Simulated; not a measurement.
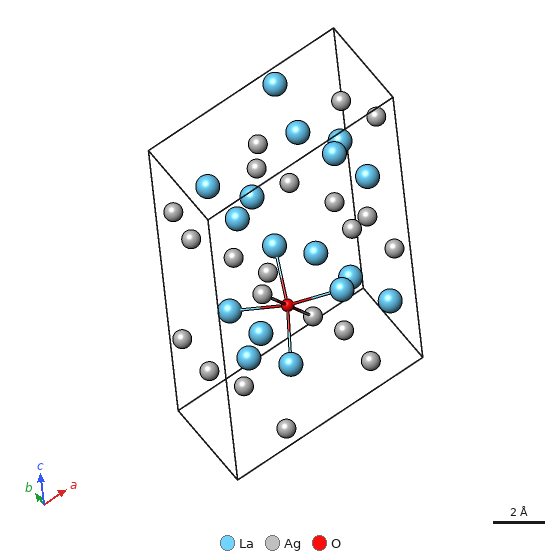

The image is a ball-and-stick drawing of a crystal, viewed slightly off an axis. One supercell is outlined, and atoms on its boundary appear in each equivalent place. The host is LaAg, in a cell of 32 sites, and the cell is neutral.

Question: What defect is present?

Answer: An interstitial oxygen atom. It is bonded to four La and two Ag in a distorted octahedral arrangement (about 2.4 to 2.5 Å to La, 2.4 Å to Ag). Some metal-metal contacts may not be counted.

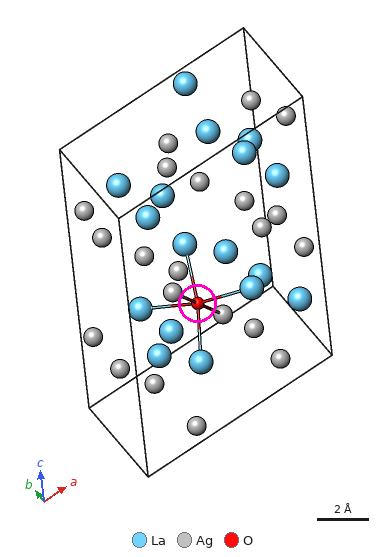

The same cell with a ring at the defect's site.

The atoms were relaxed in the host's cell with DFT PBEsol, scalar-relativistic, plane waves, PAW.

The PBEsol relaxation behind this (33 atoms in its input) took 13 min of wall time on 8 threads of Intel Xeon 6975P-C (Granite Rapids), with a peak memory of 9.3 GiB. The machine was shared, and the program was a development build.
